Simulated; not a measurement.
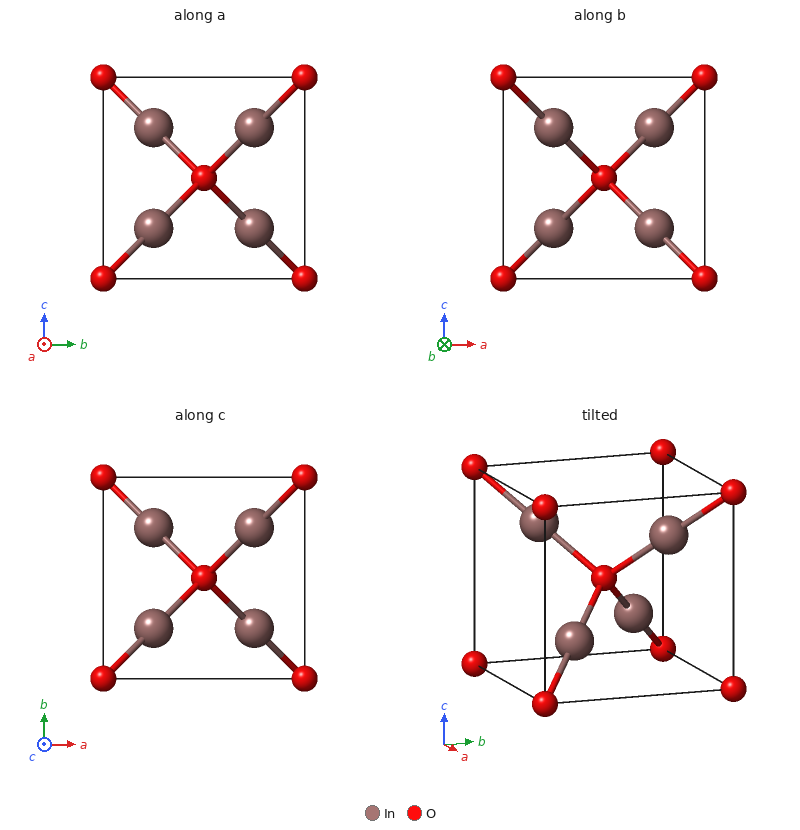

Shown here is a ball-and-stick view of the crystal, taken along the a axis, along the b axis, along the c axis and slightly off an axis. The conventional unit cell is outlined; an atom on or near a face, edge or corner is repeated at each equivalent position.

Lattice parameters: a = 5.1344 Å, b = 5.1344 Å, c = 5.1344 Å, α = 90.000°, β = 90.000°, γ = 90.000°.

> Reconstruct the structure as a CIF in P1 with every atom of the cell.

```cif
data_structure
_symmetry_space_group_name_H-M 'P 1'
_symmetry_Int_Tables_number 1
_cell_length_a 5.1344
_cell_length_b 5.1344
_cell_length_c 5.1344
_cell_angle_alpha 90.000
_cell_angle_beta 90.000
_cell_angle_gamma 90.000
_cell_volume 135.35
loop_
_atom_site_label
_atom_site_type_symbol
_atom_site_fract_x
_atom_site_fract_y
_atom_site_fract_z
_atom_site_occupancy
In1 In 0.7500 0.7500 0.7500 1
In2 In 0.7500 0.2500 0.2500 1
In3 In 0.2500 0.2500 0.7500 1
In4 In 0.2500 0.7500 0.2500 1
O1 O 0.0000 0.0000 0.0000 1
O2 O 0.5000 0.5000 0.5000 1
```

The structure was taken from a structure type filled with these elements by a generator (whether the compound takes this form wasn't checked). The final geometry of a relaxation with DFT PBE, scalar-relativistic, plane waves, PAW is shown.

Time and hardware: the PBE cell relaxation behind this (6 atoms in its input) took 73 s on one thread of Arm Neoverse V2, with a peak memory of 0.45 GiB. Launch command: `dft run input.yaml --threads 1 --pin off --max-ram 2048MiB --backend cpu --events-out ev --progress --plain --runs-dir out`. The host was shared, and the program was a development build.
